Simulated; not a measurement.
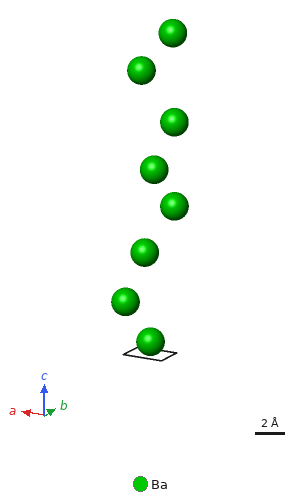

Starting frame of a dynamics run of a slab of composition Ba (8 atoms in the cell). The picture is a spheres-only view of the simulation cell, with the vacuum cut short, seen slightly off an axis.

Computed with DFT, PAW plane waves, PBE.

The input:
```yaml
crystal:
  lattice:
    - [3.966402, 0.0, 0.0]
    - [2.051399, -3.247152, 0.0]
    - [0.0, 0.0, 32.308462]
  atoms:
    - { symbol: Ba, position: [0.976955, 0.08184, 0.143082] }
    - { symbol: Ba, position: [0.025766, 0.921648, 0.532536] }
    - { symbol: Ba, position: [0.029065, 0.933505, 0.349345] }
    - { symbol: Ba, position: [0.030899, 0.830229, 0.72774] }
    - { symbol: Ba, position: [0.407118, 0.300752, 0.060431] }
    - { symbol: Ba, position: [0.321756, 0.327558, 0.435291] }
    - { symbol: Ba, position: [0.730379, 0.731732, 0.242593] }
    - { symbol: Ba, position: [0.717089, 0.484742, 0.642981] }
kpoints:
  mp_grid: { grid: [4, 5, 1] }
magnetization:
  spin_polarized: false
scf:
  occupations: { method: fermi_dirac, width: 0.1 }
hamiltonian:
  pseudopotentials: { kind: paw }
  xc: pbe
basis:
  ecutwfc: 420
md:
  timestep: 2.0
  n_steps: 40
  ensemble: nve
  temperature: 300.0
  initial_velocities: maxwell_boltzmann
  seed: 407775
```

Run as
```bash
dft run input.yaml --threads 2 --pin off --max-ram 2560MiB --backend cpu --events-out ev --progress --plain --runs-dir out
```

**What does the trajectory do?**

Over the second half the temperature averages 857 K (spread ±125 K). It is well above the start because potential energy is released as heat. The potential energy still changes at the end, so equilibrium isn't shown. The potential energy in the second half lies on average 63.0 meV per atom below the first frame. In the second half of the run the atoms are, in the root-mean-square, this far from where they began (common drift taken out): Ba 0.18 Å. The run lasts only 80 fs, too short to tell vibration from diffusion. The total energy stays between −0.012 and 0 meV per atom of its start. A straight-line fit has a slope that amounts to −0.012 meV per atom over 80 fs (under 0.1 % of the mean kinetic energy), and the ripple about it is under 0.1 % of the kinetic energy's fluctuation. With a drift under 2 % and a ripple under 7 %, the integration is accurate.

Along the run (each row but the first and the last is the mean over the interval that it begins):

| time (fs) | potential energy (meV/atom) | T (K) |
| --- | --- | --- |
| 0.0 | 0.0 | 300 |
| 12.0 | -13.2 | 417 |
| 24.0 | -25.8 | 528 |
| 36.0 | -40.2 | 655 |
| 48.0 | -55.0 | 787 |
| 60.0 | -69.4 | 913 |
| 72.0 | -77.1 | 982 |

The paths of the atoms, magnified 2 times:

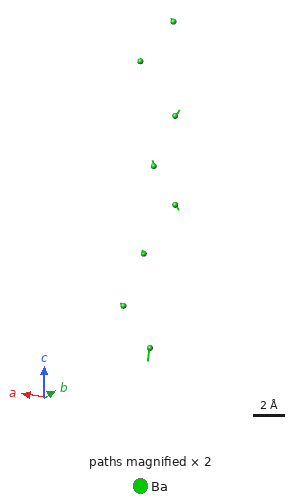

Limits of the set-up: the k-point mesh may be coarse for a cell with partly filled bands.

The run took about 5 core-minutes on a shared host.
